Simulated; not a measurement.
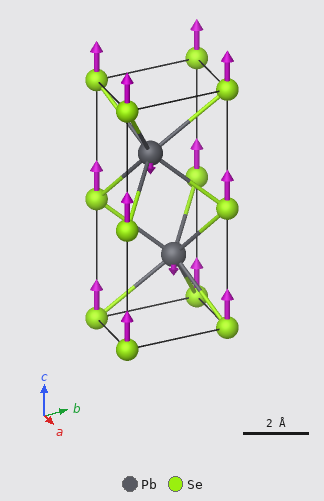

The lowest optical mode of crystalline PbSe (a generated structure), space group P6₃/mmc (No. 194), at the zone centre. Displacements are drawn as purple arrows; their common scale and sign are arbitrary. The picture is a ball-and-stick view of the cell of the calculation, seen from a free direction.

Level of theory: DFT PBE, scalar-relativistic, plane waves, PAW. Set-up: plane-wave cutoff 420 eV; k-point mesh 12 × 12 × 6; occupations gaussian; smearing width 0.01 eV; no spin polarisation.

Frequencies are those without the non-analytic (LO–TO) term.

**Is this crystal at a minimum with respect to the drawn distortion?**

No. This is the A₂u mode at 6.5i meV, the lowest optical level, infrared-active by symmetry. The Se sublattice moves against the Pb sublattice, along c; the kinetic energy is shared as Se 72 %, Pb 28 %. The frequency is imaginary, so the structure is unstable against this distortion. Freezing in the drawn pattern lowers the space group from P6₃/mmc to P6₃mc (No. 186).

Time and hardware: the PBE phonon run behind this took 19 min on one thread of Arm Neoverse V2, with a peak memory of 2.1 GiB. Command: `dft run input.yaml --threads 1 --pin off --max-ram 3072MiB --backend cpu --events-out ev --progress --plain --runs-dir out`. The host was shared with other jobs. The program was a development build.
